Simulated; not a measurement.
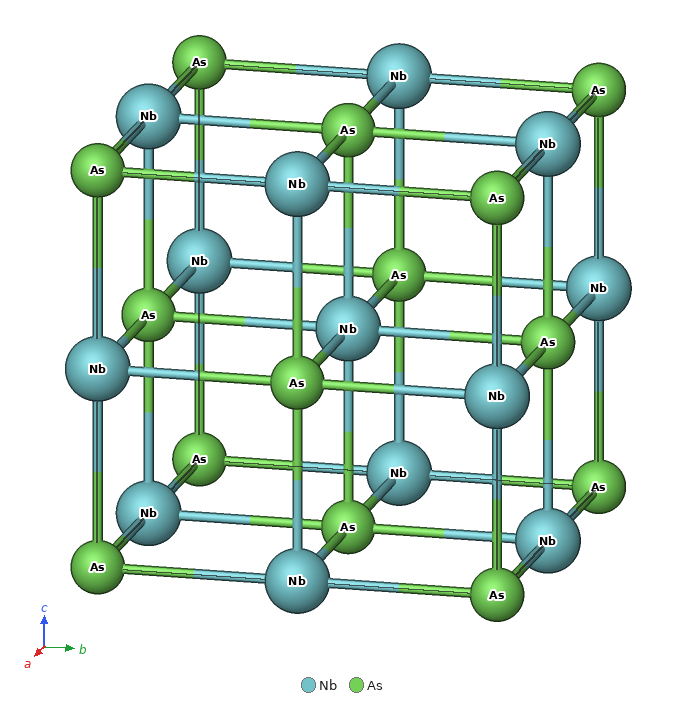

The image is a ball-and-stick drawing of a crystal, viewed slightly off an axis. The parallelepiped is the conventional unit cell. Cell: a = 5.28 Å, b = 5.28 Å, c = 5.28 Å, α = 90.00°, β = 90.00°, γ = 90.00°.

The cell started as a structure type filled with these elements by a generator (whether the compound takes this form wasn't checked). Earlier steps of the study, as a rule a relaxation of our own, may have changed the cell and positions, so they can lie some per cent off the listed ones. An electronic-structure calculation with the program was run on it.

Question: Notes on the structure:

Answer: The formula is NbAs. It belongs to space group Fm-3m (No. 225) and has a face-centred cubic lattice. The structure type is rock salt (NaCl type). The cell has 8 atoms, namely 4 Nb, 4 As. The Nb atoms are each bonded to six As in an octahedral arrangement at about 2.6 Å. Each As atom has six Nb in an octahedral arrangement at about 2.6 Å around it. The bonds build a three-dimensional framework.

Run with an electronic-structure code, DFT PBE, scalar-relativistic, plane waves, PAW and these settings: plane-wave cutoff 420 eV, k-points about 0.17 Å⁻¹ apart, Gaussian smearing of 0.05 eV, no spin polarisation.

Question: Is the electronic structure metallic or gapped?

Answer: No gap: in this calculation bands cross the Fermi level.

Question: What does a Bader analysis give?

Answer: Nb +1.17 e; As -1.17 e.

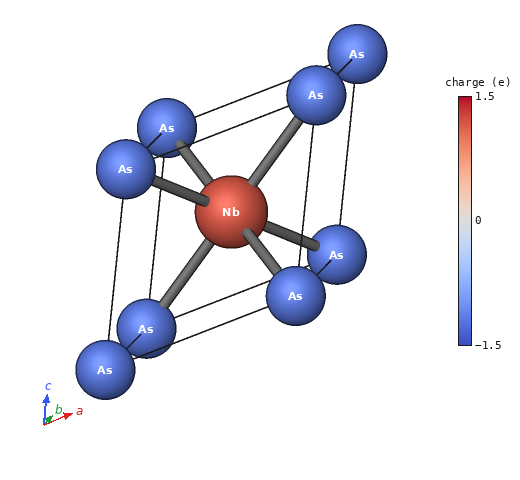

The atoms coloured by those charges. The run's cell of 2 atoms is drawn, so axes and origin can differ from the first picture.

Question: Is the structure in equilibrium?

Answer: Yes. All forces vanish to within 0.01 eV/Å. The pressure is -0.1 GPa, close to zero.

Run time: the PBE single point behind this (2 atoms in its input) took 11 s of wall time on 2 threads of Arm Neoverse V2, with a peak memory of 0.38 GiB. Command: `dft run input.yaml --threads 2 --pin off --max-ram 2662MiB --backend cpu --events-out ev --progress --plain --runs-dir out`. The host was shared with other jobs. The program was a development build.
